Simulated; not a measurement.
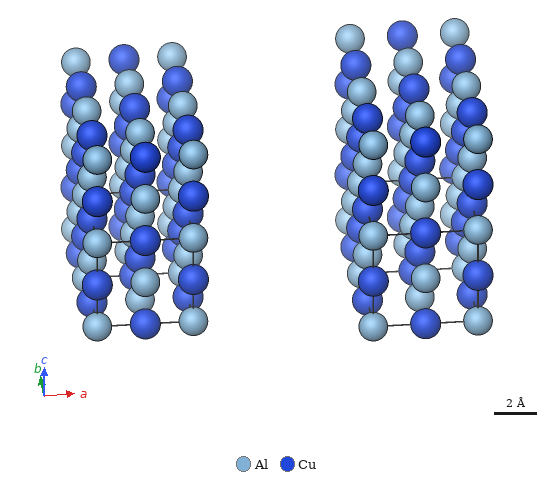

Two geometries of crystalline AlCu (a generated structure, set up in Fm-3m) (coarse preliminary run), drawn at one scale. One is the start of a relaxation, the other its converged end. Style: spheres-only. Shown: the conventional cell (4 times the calculation's cell), repeated 1 × 2 × 2 with one cell outlined, from a free direction. Lengths and directions refer to the drawn axes.

Level of theory: DFT PBE, scalar-relativistic, plane waves, PAW. (plane-wave cutoff 420 eV; k-point mesh 6 × 6 × 6; occupations gaussian; smearing width 0.1 eV; no spin polarisation; cell and atoms relaxed; force threshold 0.04 eV/Å; at most 70 steps)

**Which one is relaxed?**

The right one is the relaxed one. Over 5 accepted moves (7 points after the start) the energy falls by 331 meV per atom. All forces vanish by symmetry, so only the cell relaxes. Pressure: 36.19 GPa at the start and 0.13 GPa at the end. The SCF was repeated twice at an unchanged geometry on a basis and grid sized afresh for the cell, which shifted the energy by 6.8 meV per atom at most. No atom moves by more than 0.005 Å relative to the cell. The drawn cell changes as follows: a = b = c 4.648 → 5.062 Å (+8.9 %); the volume changes by +29.2 %. Some distances before and after: Al–Cu 2.324 → 2.531 Å. The space group stays Fm-3m (No. 225).

The PBE cell relaxation behind this (2 atoms in its input) took 4.3 s of wall time on one thread of Intel Xeon Platinum 8488C (Sapphire Rapids), with a peak memory of 0.35 GiB. The command was `dft run input.yaml --threads 1 --pin off --max-ram 2560MiB --backend cpu --events-out ev --progress --plain --runs-dir out`. The host was shared, and the program was a development build.
